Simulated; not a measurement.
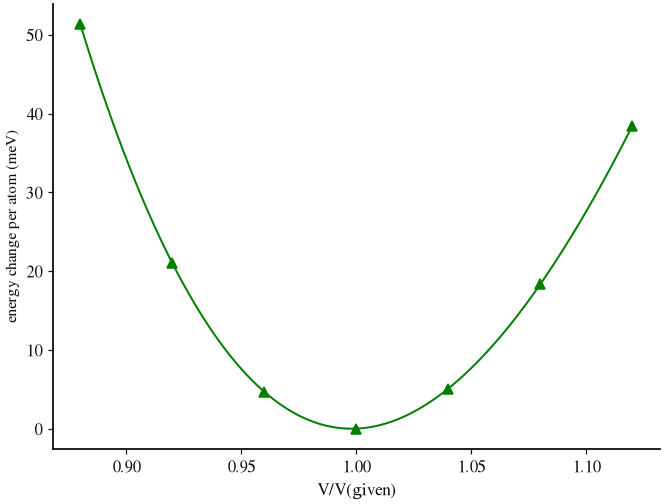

Plotted: energy change per atom against V/V(given) for Be, space group Im-3m (No. 229).

Starting cell:
```yaml
crystal:
  lattice:
    - [-1.25086, 1.25086, 1.25086]
    - [1.25086, -1.25086, 1.25086]
    - [1.25086, 1.25086, -1.25086]
  atoms:
    - { symbol: Be, position: [0.00000, 0.00000, 0.00000] }
```

Computed with an electronic-structure code: plane-wave DFT, scalar-relativistic PAW made under PBE with cores redone for the functional, no dispersion; the given relaxed cell is scaled uniformly, energy at zero smearing counts from the unscaled cell, pressure at the given Fermi-Dirac smearing is positive in compression. Level: r2SCAN, no spin polarisation.

wave cutoff 500 eV; smearing width 0.1 eV; k mesh 20×20×20.

V(given) is 7.83 Å³/atom.

From this curve and the settings, what does the calculation give for the pressure at the same points?

The pressure falls from 19.54 GPa at V/V(given) 0.88 to −11.60 GPa at 1.12, and changes sign near 1.00.

```csv
V/V(given),pressure (GPa)
0.88,19.54
0.92,11.78
0.96,5.30
1.00,-0.13
1.04,-4.67
1.08,-8.45
1.12,-11.60
```

Cost: 7 timed runs behind this (r2SCAN equation of state) needed 2.1 to 4.2 s of wall time each (median 3.6 s), on one thread of Intel Xeon Platinum 8259CL (Skylake/Cascade Lake). The hosts were shared with other jobs. The program was a development build.
